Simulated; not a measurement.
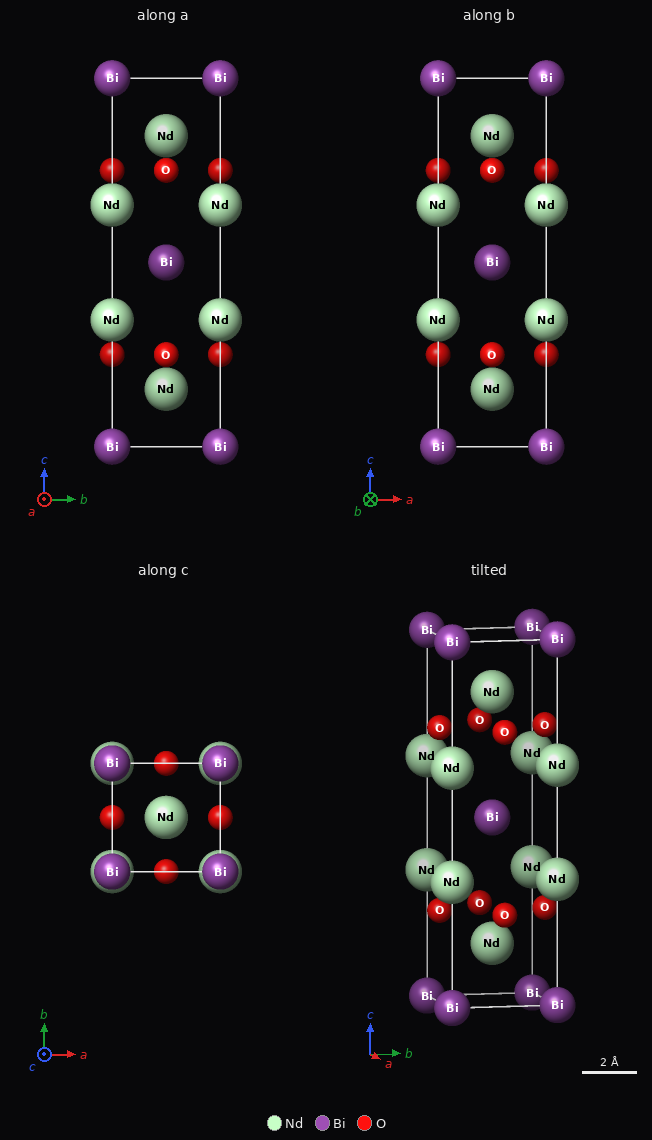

Figure: spheres-only view along the a axis, along the b axis, along the c axis and slightly off an axis. The conventional unit cell is drawn as a box.

Lattice parameters: a = 4.0278 Å, b = 4.0278 Å, c = 13.7150 Å, α = 90.000°, β = 90.000°, γ = 90.000°.

Put the structure into a CIF in P1 with every atom of the cell, with free fractional coordinates to two decimals.

Answer.
```cif
data_structure
_symmetry_space_group_name_H-M 'P 1'
_symmetry_Int_Tables_number 1
_cell_length_a 4.0278
_cell_length_b 4.0278
_cell_length_c 13.7150
_cell_angle_alpha 90.000
_cell_angle_beta 90.000
_cell_angle_gamma 90.000
_cell_volume 222.50
loop_
_atom_site_label
_atom_site_type_symbol
_atom_site_fract_x
_atom_site_fract_y
_atom_site_fract_z
_atom_site_occupancy
Nd1 Nd 0.50 0.50 0.84 1
Nd2 Nd 0.00 0.00 0.66 1
Bi1 Bi 0.00 0.00 0.00 1
O1 O 0.00 0.50 0.75 1
O2 O 0.50 0.00 0.75 1
Nd3 Nd 0.00 0.00 0.34 1
Nd4 Nd 0.50 0.50 0.16 1
Bi2 Bi 0.50 0.50 0.50 1
O3 O 0.50 0.00 0.25 1
O4 O 0.00 0.50 0.25 1
```

Origin: a generated cell, made by putting these elements into a known structure type (the compound may or may not exist in this form); unrelaxed. It went into a calculation with the program.

At this level of theory the cell isn't at rest (stretched, at -5 GPa), so its distances can differ from those at equilibrium, the more so the softer the solid.

Time and hardware: the run behind this (5 atoms in its input) took 16 min on 2 threads of Intel Xeon Platinum 8488C (Sapphire Rapids). The command was `dft run input.yaml --threads 2 --pin off --max-ram 5120MiB --backend cpu --events-out ev --progress --plain --runs-dir out`. The host was shared, and the program was a development build.
